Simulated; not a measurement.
## CuCl: one change and its effect

System: CuCl (F-43m, 2 atoms in the cell).
Method of run 1: DFT, PBEsol, plane waves, PAW, no spin polarisation.

The structure was built on a prototype by a generator. The geometry comes from this level: r2SCAN. Text and figures count atoms from 1; the logs count them from 0 in places.

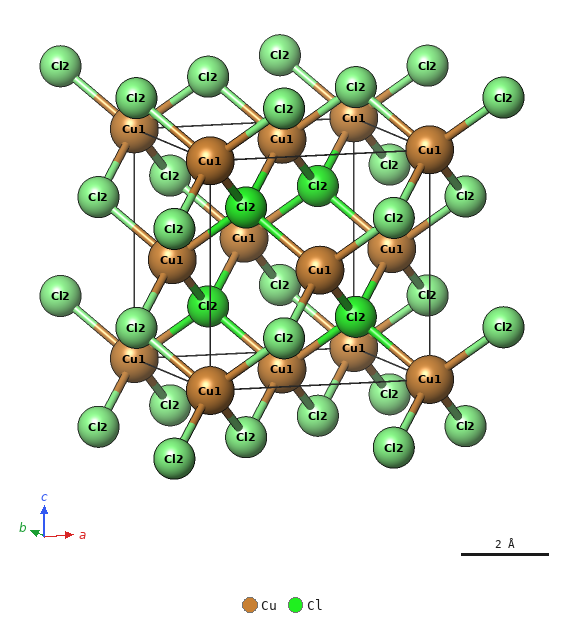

**Figure 1.** The structure as given in the input (ball-and-stick view of the cell 4 times as large as that of the calculation, set on its symmetry axes, seen slightly off an axis; neighbours outside the cell are drawn fainter; atoms are numbered from 1 in the order of the input). An atom can appear more than once, as a periodic image. Near neighbours in the periodic cell (some may lie outside the picture): Cu has 4 Cl at 2.32 Å; Cl has 4 Cu at 2.32 Å.

**Input file, run 1**
```yaml
crystal:
  lattice:
    - [0.0, 2.6787561796, 2.6787561796]
    - [2.6787561796, 0.0, 2.6787561796]
    - [2.6787561796, 2.6787561796, 0.0]
  atoms:
    - { symbol: Cu, position: [0.0, 0.0, 0.0] }
    - { symbol: Cl, position: [0.25, 0.25, 0.25] }
kpoints:
  mp_grid: { grid: [6, 6, 6] }
hamiltonian:
  xc: pbesol
scf:
  occupations: { method: fixed }
  n_extra_bands: 4
output:
  forces: true
  stress: true
  eigenvalues: true
```

Launched with:
```bash
dft run input.yaml --threads 4 --pin off --max-ram 3686MiB --backend cpu --events-out ev --progress --plain --runs-dir out
```

Hardware: 4 threads of Arm Neoverse N1, 54 GiB of memory available, shared host.

**Output, shortened to warnings, some set-up lines, iterations and results (run 1)**
```
Basis set: ecut = 420 eV, 749 PW (Γ), exchange–correlation on 54×54×54 points (8 copies of the dense FFT grid, shifted against one another)
Symmetry: 24 space group operations
k-points: 16 of 216 (time reversal used)
Initial density: superposition of atomic densities (neutral atoms: chi_scale 0, normalization atom), corrected by the library's trained network
[...]
SCF iter   1: F=—  HF=-7650.313538 eV  |F-HF|=—  |Δ(HF+E_count)|=         —  Δρ=1.20e-2  dr2=3.51e-2  ethr=1.77e-3  ⟨swp⟩=5.0  Hψ=1203  notcnv=0  defer=28
SCF iter   2: F=—  HF=-7650.315130 eV  |F-HF|=—  |Δ(HF+E_count)|=   1.59e-3  Δρ=1.28e-2  dr2=3.84e-2  ethr=1.35e-4  ⟨swp⟩=2.1  Hψ=625  notcnv=0  defer=28
SCF iter   3: F=—  HF=-7650.304817 eV  |F-HF|=—  |Δ(HF+E_count)|=   1.03e-2  Δρ=3.25e-3  dr2=2.50e-3  ethr=1.35e-4  ⟨swp⟩=2.2  Hψ=418  notcnv=0  defer=30
SCF iter   4: F=—  HF=-7650.304380 eV  |F-HF|=—  |Δ(HF+E_count)|=   4.37e-4  Δρ=7.50e-4  dr2=1.12e-4  ethr=9.61e-6  ⟨swp⟩=2.6  Hψ=497  notcnv=0  defer=30
SCF iter   5: F=—  HF=-7650.304386 eV  |F-HF|=—  |Δ(HF+E_count)|=   6.70e-6  Δρ=4.93e-5  dr2=6.05e-7  ethr=4.29e-7  ⟨swp⟩=2.5  Hψ=390  notcnv=0  defer=23
SCF iter   6: F=—  HF=-7650.304386 eV  |F-HF|=—  |Δ(HF+E_count)|=   4.81e-7  Δρ=1.11e-5  dr2=2.86e-8  ethr=3.85e-10  ⟨swp⟩=6.2  Hψ=1296  notcnv=0
SCF iter   7: F=-7650.304386 eV  HF=-7650.304386 eV  |F-HF|=2.66e-10  |Δ(HF+E_count)|=   3.39e-8  Δρ=8.31e-7  dr2=1.92e-10  ethr=1.10e-10  ⟨swp⟩=2.7  Hψ=1039  notcnv=0
SCF 1 converged in 7 iterations: F = -7650.304386 eV  dr2 = 1.92e-10
SCF converged after 7 iterations
Free energy (F): -7650.304386 eV
Harris-Foulkes:  -7650.304386 eV  (|F-HF|=2.66e-10)
Internal energy: -7650.304386 eV  (E = F + TS)
E sigma→0 (E₀):  -7650.304386 eV
Fermi energy:    7.626587 eV
--- Per-component energies (eV) ---
  E_band       = -513.355401
  E_kinetic    = 461.740281
  E_local      = -5818.776674  (includes V_loc(G=0)·N_el)
  E_nonlocal   = 438.163960
  E_hartree    = 2556.598330
  E_xc         = -192.183320
  E_vxc        = -233.123050  (∫ρ·V_xc dr)
  E_paw        = -2283.257509  (= ΣΔE_a)
  E_vpaw       = -474.556271  (= ΣTr[D̂ρ^β])
  E_aug_tail   = 0.000354  (compensation charges beyond the density's cutoff)
  E_ewald      = -2812.874442
  E_core_change = 0.284634  (= ΣΔE_core)
  E_smearing   = -0.000000  (= −TS)
  E_closure    = -0.000000  (closes the sum)
  Σ components = -7650.304386   (vs F -7650.304386, Δ=0.00e0)
--- Forces (eV/Å), atoms counted from 1 ---
  atom   1  Cu    -0.00000000     0.00000000     0.00000000
  atom   2  Cl    -0.00000000     0.00000000     0.00000000
  max |Σ_I F_I| component: 1.90e-16 eV/Å
--- Stress (GPa, compression-positive) ---
       -2.159912       0.000000      -0.000000
        0.000000      -2.159912       0.000000
       -0.000000       0.000000      -2.159912
  P = ⅓ Tr σ = -2.1599 GPa (-21.599 kbar)
```

Run 2 used a changed input.

**The two runs side by side**

| quantity | run 1 | run 2 |
| --- | --- | --- |
| outcome | converged | converged |
| free energy per atom (eV) | −3825.1522 | −3857.9314 |
| gap on the mesh (eV) | 0.48 | 0.97 |
| pressure (GPa) | −2.16 | −0.01 |
| largest force (eV/Å) | 0.000 | 0.000 |
| SCF iterations | 7 | 7 |
| irreducible k-points | 16 | 16 |
| plane waves at Γ | 749 | 941 |
| wall time (shared host) | 1.1 s | 1.9 s |

What was changed in the input?

The change (lines with − go, lines with + come):
```diff
-  xc: pbesol
+  xc: r2scan
```

The total energies belong to different methods, so their difference says nothing on which is more stable or more accurate. The gap on the mesh goes from 0.48 to 0.97 eV. The pressure goes from −2.16 to −0.01 GPa. The functional changes from PBEsol to r2SCAN. The number of SCF iterations is the same. The default cutoff goes from 420 to 500 eV with the change. The plane waves at Γ go from 749 to 941.

**Output, shortened to warnings, some set-up lines, iterations and results (run 2)**
```
Basis set: ecut = 500 eV, 941 PW (Γ), exchange–correlation on 120×120×120 points (64 copies of the dense FFT grid, shifted against one another)
Symmetry: 24 space group operations
k-points: 16 of 216 (time reversal used)
Initial density: superposition of atomic densities (neutral atoms: chi_scale 0, normalization atom), corrected by the library's trained network
[...]
SCF iter   1: F=—  HF=-7715.883180 eV  |F-HF|=—  |Δ(HF+E_count)|=         —  Δρ=2.61e-2  dr2=1.50e-1  dr2_τ=2.19e-3  ethr=1.77e-3  ⟨swp⟩=4.9  Hψ=1237  notcnv=0  defer=24
SCF iter   2: F=—  HF=-7715.913565 eV  |F-HF|=—  |Δ(HF+E_count)|=   3.04e-2  Δρ=2.66e-2  dr2=1.77e-1  dr2_τ=1.83e-3  ethr=5.78e-4  ⟨swp⟩=2.4  Hψ=633  notcnv=0  defer=29
SCF iter   3: F=—  HF=-7715.862521 eV  |F-HF|=—  |Δ(HF+E_count)|=   5.10e-2  Δρ=2.65e-3  dr2=1.32e-3  dr2_τ=2.42e-5  ethr=5.78e-4  ⟨swp⟩=2.0  Hψ=492  notcnv=0  defer=28
SCF iter   4: F=—  HF=-7715.862924 eV  |F-HF|=—  |Δ(HF+E_count)|=   4.03e-4  Δρ=1.42e-3  dr2=5.49e-4  dr2_τ=3.71e-5  ethr=5.09e-6  ⟨swp⟩=2.0  Hψ=474  notcnv=0  defer=30
SCF iter   5: F=—  HF=-7715.862792 eV  |F-HF|=—  |Δ(HF+E_count)|=   1.32e-4  Δρ=5.12e-4  dr2=6.83e-5  dr2_τ=4.82e-7  ethr=2.11e-6  ⟨swp⟩=2.6  Hψ=430  notcnv=0  defer=30
SCF iter   6: F=—  HF=-7715.862780 eV  |F-HF|=—  |Δ(HF+E_count)|=   1.19e-5  Δρ=2.54e-5  dr2=1.46e-7  dr2_τ=2.60e-8  ethr=2.63e-7  ⟨swp⟩=2.0  Hψ=351  notcnv=0  defer=1
SCF iter   7: F=-7715.862780 eV  HF=-7715.862780 eV  |F-HF|=2.51e-9  |Δ(HF+E_count)|=   1.06e-7  Δρ=3.80e-6  dr2=2.23e-9  dr2_τ=3.38e-10  ethr=3.85e-10  ⟨swp⟩=6.3  Hψ=1314  …
SCF 1 converged in 7 iterations: F = -7715.862780 eV  dr2 = 2.23e-9
SCF converged after 7 iterations
Free energy (F): -7715.862780 eV
Harris-Foulkes:  -7715.862780 eV  (|F-HF|=2.51e-9)
Internal energy: -7715.862780 eV  (E = F + TS)
E sigma→0 (E₀):  -7715.862780 eV
Fermi energy:    7.588267 eV
--- Per-component energies (eV) ---
  E_band       = -539.220700
  E_kinetic    = 461.786374
  E_local      = -5835.000820  (includes V_loc(G=0)·N_el)
  E_nonlocal   = 443.531159
  E_hartree    = 2573.997454
  E_xc         = -185.054711
  E_vxc        = -254.521733  (∫ρ·V_xc dr)
  E_paw        = -2361.810473  (= ΣΔE_a)
  E_vpaw       = -518.207316  (= ΣTr[D̂ρ^β])
  E_aug_tail   = 0.000193  (compensation charges beyond the density's cutoff)
  E_vtau       = 15.195968  (kinetic-family band-sum trace: ∫τ·v_τ [+ j·A + Jᵃ·Aᵃ] dr)
  E_ewald      = -2812.874442
  E_core_change = -0.437515  (= ΣΔE_core)
  E_smearing   = -0.000000  (= −TS)
  E_closure    = 0.000000  (closes the sum)
  Σ components = -7715.862780   (vs F -7715.862780, Δ=0.00e0)
--- Forces (eV/Å), atoms counted from 1 ---
  atom   1  Cu    -0.00000000     0.00000000     0.00000000
  atom   2  Cl    -0.00000000     0.00000000    -0.00000000
  max |Σ_I F_I| component: 2.22e-16 eV/Å
--- Stress (GPa, compression-positive) ---
       -0.005804       0.000000      -0.000000
        0.000000      -0.005804       0.000000
        0.000000       0.000000      -0.005804
  P = ⅓ Tr σ = -0.0058 GPa (-0.058 kbar)
```
